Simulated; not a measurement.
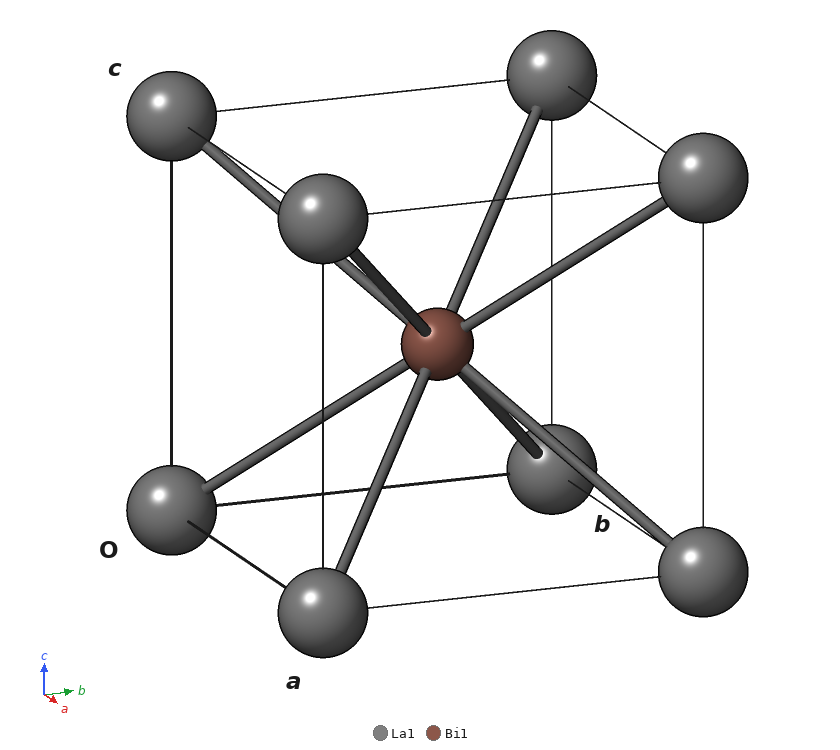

For LaBi, the input geometry of an electronic-structure calculation (not necessarily at equilibrium); the starting structure was generated, so it need not be a known form of this composition: one unit cell; atoms that symmetry makes equivalent share a colour (atoms on faces, edges and corners are repeated). All values are computed from the atomic coordinates in the standard setting (tolerance 0.002 Å).

a = 3.984 Å, b = 3.984 Å, c = 3.984 Å, α = 90.00°, β = 90.00°, γ = 90.00°; space group No. 221, Pm-3m.

One atom of each site: La1 (0, 0, 0); Bi1 (1/2, 1/2, 1/2).

Q: Give the multiplicity, Wyckoff letter and site symmetry of each site.

A:
```tsv
site	Wyckoff	symmetry
La1	1a	m-3m
Bi1	1b	m-3m
```

Q: How many free positional parameters does the structure have?

A: 0: La1 0, Bi1 0.

Run time: the PBEsol single point behind this (2 atoms in its input) needed 5.3 s of wall time on 4 threads (processor not recorded). The program was a development build.
